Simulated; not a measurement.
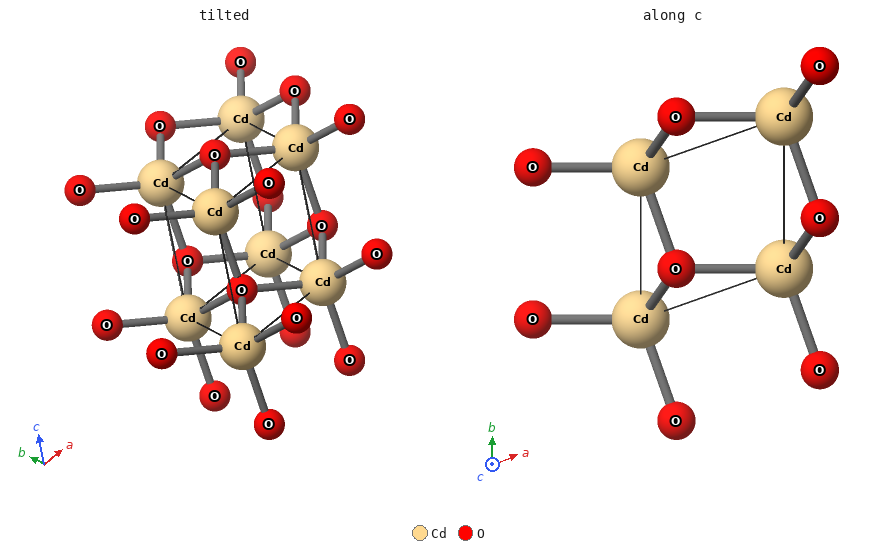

Shown here is a ball-and-stick view of the crystal, taken slightly off an axis and along the c axis. Atoms at the boundary of the simulation cell (the box) are drawn once for each face, edge or corner they touch. A few atoms beyond the faces are included.

Input for the calculation:
```yaml
crystal:
  lattice:
    - [0.0, 2.535717771, 2.535717771]
    - [2.535717771, 0.0, 2.535717771]
    - [2.535717771, 2.535717771, 0.0]
  atoms:
    - { symbol: Cd, position: [0.0, 0.0, 0.0] }
    - { symbol: O, position: [0.25, 0.25, 0.25] }
kpoints:
  mp_grid: { grid: [4, 4, 4] }
hamiltonian:
  xc: hse06
scf:
  occupations: { method: fermi_dirac, width: 0.02 }
  n_extra_bands: 4
output:
  forces: true
  stress: true
  eigenvalues: true
```
Run as:
```sh
dft run input.yaml --threads 4 --pin off --max-ram 3686MiB --backend cpu --events-out ev --progress --plain --runs-dir out
```

Theory: DFT, HSE06, plane waves, PAW. Numerical settings: E_cut = 420 eV, k-grid 4×4×4, Fermi-Dirac smearing of 0.02 eV, no spin polarisation.

Metal or not?

A semiconductor at this level, with a gap of 1.01 eV, direct.

Under what pressure is the structure?

The computed pressure is 0.3 GPa (compressed: it would expand).

The model was built from a structure type filled with these elements by a generator (whether the compound takes this form wasn't checked). Earlier steps of the study may have refined or changed the cell and positions. It was run through an electronic-structure code as a DFT input.

Run time: the HSE06 single point behind this (2 atoms in its input) took 3 s (wall time) on 4 threads (processor not recorded). The program was a development build.
